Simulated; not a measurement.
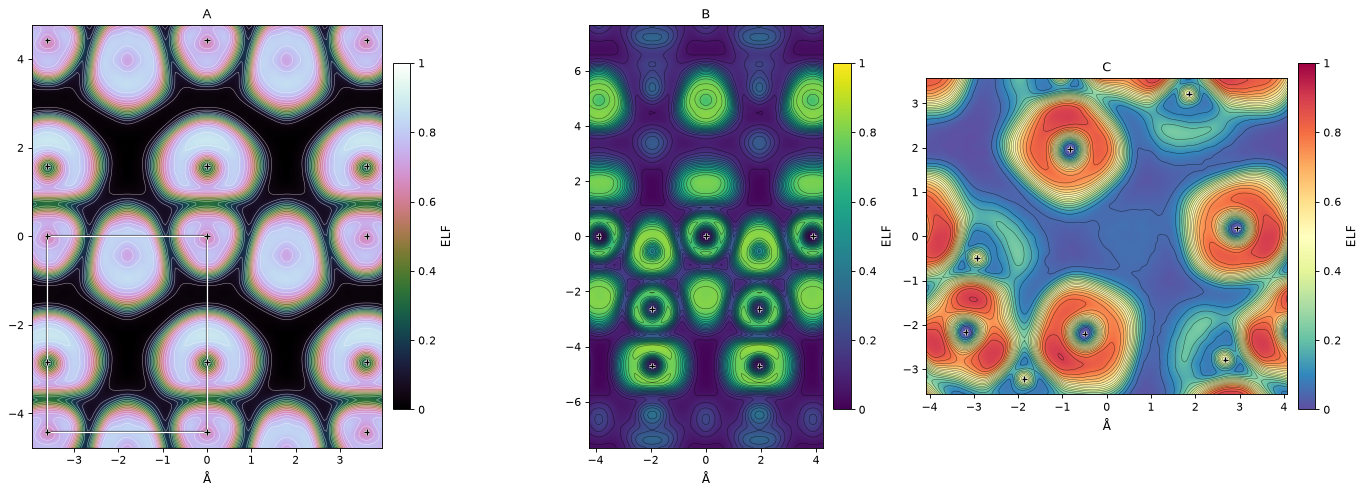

The ELF of 3 systems, each on a plane through atoms (crosses mark nuclei in the plane).

Theory: DFT, PBE, plane-wave PAW, default files, scalar-relativistic.

System 1: Si₃N₄, the (001) plane of the conventional cell. Space group P6₃/m; computed pressure about 24 GPa in this cell.

```cif
data_structure
_symmetry_space_group_name_H-M 'P 1'
_symmetry_Int_Tables_number 1
_cell_length_a 7.4400
_cell_length_b 7.4400
_cell_length_c 2.8431
_cell_angle_alpha 90.000
_cell_angle_beta 90.000
_cell_angle_gamma 120.000
_cell_volume 136.29
loop_
_atom_site_label
_atom_site_type_symbol
_atom_site_fract_x
_atom_site_fract_y
_atom_site_fract_z
_atom_site_occupancy
Si1 Si 0.76297 0.16950 0.25000 1
Si2 Si 0.59347 0.76297 0.75000 1
Si3 Si 0.83050 0.59347 0.25000 1
Si4 Si 0.23703 0.83050 0.75000 1
Si5 Si 0.40653 0.23703 0.25000 1
Si6 Si 0.16950 0.40653 0.75000 1
N1 N 0.02527 0.32854 0.25000 1
N2 N 0.69673 0.02527 0.75000 1
N3 N 0.67146 0.69673 0.25000 1
N4 N 0.97473 0.67146 0.75000 1
N5 N 0.30327 0.97473 0.25000 1
N6 N 0.32854 0.30327 0.75000 1
N7 N 0.33333 0.66667 0.75000 1
N8 N 0.66667 0.33333 0.25000 1
```

System 2: Ta₃N₅, the (011) plane of the conventional cell. Space group Cmcm.

System 3: V₂O₅, the (010) plane of the conventional cell. Space group Pmmn; computed without spin polarisation.

```yaml
crystal:
  lattice:
    - [0.00000, 0.00000, -3.60178]
    - [-11.63107, 0.00000, 0.00000]
    - [0.00000, 4.41738, 0.00000]
  atoms:
    - { symbol: V, position: [0.00000, 0.85178, 0.10822] }
    - { symbol: V, position: [0.50000, 0.64822, 0.89178] }
    - { symbol: V, position: [0.00000, 0.14822, 0.10822] }
    - { symbol: V, position: [0.50000, 0.35178, 0.89178] }
    - { symbol: O, position: [0.99997, 0.00000, 0.00035] }
    - { symbol: O, position: [0.49997, 0.50000, 0.99965] }
    - { symbol: O, position: [0.99999, 0.85518, 0.46657] }
    - { symbol: O, position: [0.49999, 0.64482, 0.53343] }
    - { symbol: O, position: [0.99999, 0.14482, 0.46657] }
    - { symbol: O, position: [0.49999, 0.35518, 0.53343] }
    - { symbol: O, position: [0.49998, 0.81838, 0.00667] }
    - { symbol: O, position: [0.99998, 0.68162, 0.99333] }
    - { symbol: O, position: [0.49998, 0.18162, 0.00667] }
    - { symbol: O, position: [0.99998, 0.31838, 0.99333] }
```

Match each panel to its system.

Answer. Panel A is system 3, V₂O₅: the plane holds V and O. V–O (1.58 Å): the ELF peaks at about 0.75 in the valence shell of O, 0.5 Å from its nucleus, and is about 0.35 at the midpoint. Panel B is system 2, Ta₃N₅: the plane holds Ta and N. Ta–N (2.06 Å): the ELF peaks at about 0.85 in the valence shell of N, 0.6 Å from its nucleus, and is about 0.30 at the midpoint (no shared electron pair shows on this line). Panel C is system 1, Si₃N₄: the plane holds Si and N. Si–N (1.69 Å): the ELF peaks at about 0.90 between the atoms (a polar covalent bond).

Cost: 3 timed runs behind this (inputs of 14 to 16 atoms) took 20 to 57 s of wall time each, on 4 threads of Arm Neoverse V1 or Arm Neoverse V2. Launch command: `dft run input.yaml --threads 4 --pin off --max-ram 8192MiB --backend cpu --events-out ev --progress --plain --runs-dir out`. The hosts were shared, so the times are rough. The program was a development build.
